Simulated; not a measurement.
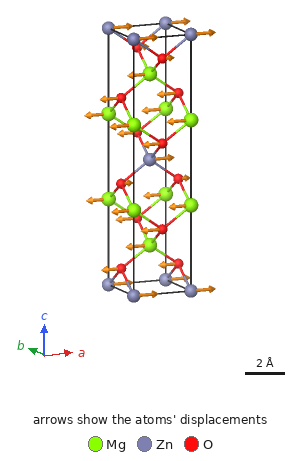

Lattice vibrations of a crystal of Mg2ZnO3 (a generated structure), at the zone centre. The optical levels lie at 148 (×2), 214 (×2), 247, 338, 392 (×2), 441, 480 (×2), 515 (×2), 547, 587 cm⁻¹. One mode is drawn. Displacements are drawn as orange arrows; their common scale and sign are arbitrary. The picture is a ball-and-stick view of the conventional cell (2 times the calculation's cell), seen slightly off an axis. Lengths and directions refer to the drawn axes.

All numbers below come from DFT PBE, scalar-relativistic, plane waves, PAW. Settings: plane-wave cutoff 420 eV; k-point mesh 12 × 12 × 12; occupations fixed; no spin polarisation.

Frequencies are those without the non-analytic (LO–TO) term.

To which level does it belong?

The level at 148 cm⁻¹. This is the E mode (doubly degenerate; one member of the set is drawn), the lowest optical level, infrared- and Raman-active by symmetry. All motion is along a; it mainly bends the Mg–O, O–Zn bonds; the kinetic energy is shared as Zn 49 %, Mg 31 %, O 20 %. Its infrared intensity is 0.26 (D/Å)²/amu for the set.

Time and hardware: the PBE phonon run behind this needed 30 min (wall time) on 4 threads of Intel Xeon Platinum 8488C (Sapphire Rapids), with a peak memory of 6.5 GiB. Command: `dft run input.yaml --threads 4 --pin off --max-ram 8192MiB --backend cpu --events-out ev --progress --plain --runs-dir out`. The host was shared, and the program was a development build.
